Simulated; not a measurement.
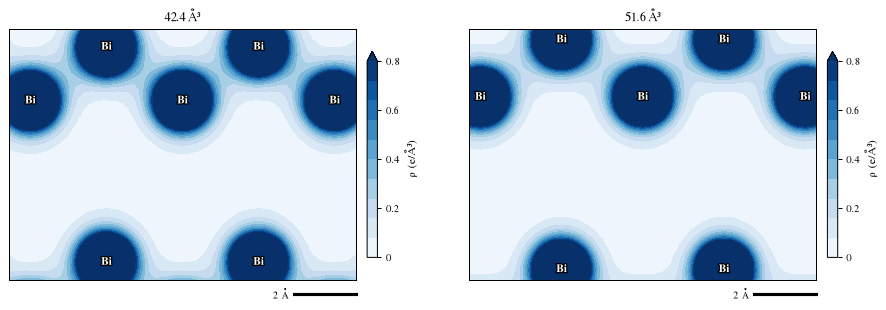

Bi. The valence pseudo-density of cells scaled evenly to different volumes (given per atom above each panel), on the (011̄) plane of each (indices in the axes of the cell below), at one length scale and on one colour scale.

A generated structure, not necessarily the stable one.

Level of theory: DFT, PBEsol, plane waves (420 eV) with PAW, scalar-relativistic.

The density is the valence pseudo-density of a PAW calculation; it isn't the true density close to the nuclei.

The largest cell:

```
Bi
1.0
     0.00000    3.72380    3.72380
     3.72380    0.00000    3.72380
     3.72380    3.72380    0.00000
Bi
2
Direct
  0.12500 0.12500 0.12500
  0.87500 0.87500 0.87500
```

| volume (Å³/atom) | Bi–Bi contact in the plane (Å) | ρ at its midpoint (e/Å³) | pressure (GPa) | 
| --- | --- | --- | --- |
| 42.42 | 3.020 | 0.302 | 3.2 | 
| 47.95 | 3.146 | ? | ? | 
| 51.64 | 3.225 | 0.230 | −2.9 | 

Question: Estimate the missing row, and compare with the calculation.

Answer: Over the known rows ln ρ falls by 1.33 per Å of Bi–Bi distance (the line through the two), which gives 0.255 e/Å³ at 3.146 Å; the calculation gives 0.254 e/Å³. For the pressure, a straight line in volume between the neighbouring rows gives −0.5 GPa; the calculation gives −1.2, lower because pressure rises ever faster on compression.

Cost: 3 timed runs behind this (PBEsol equation of state; inputs of 2 atoms) took 2.3 to 2.7 s of wall time each, on 2 threads of Arm Neoverse V1. The hosts were shared with other jobs. The program was a development build.
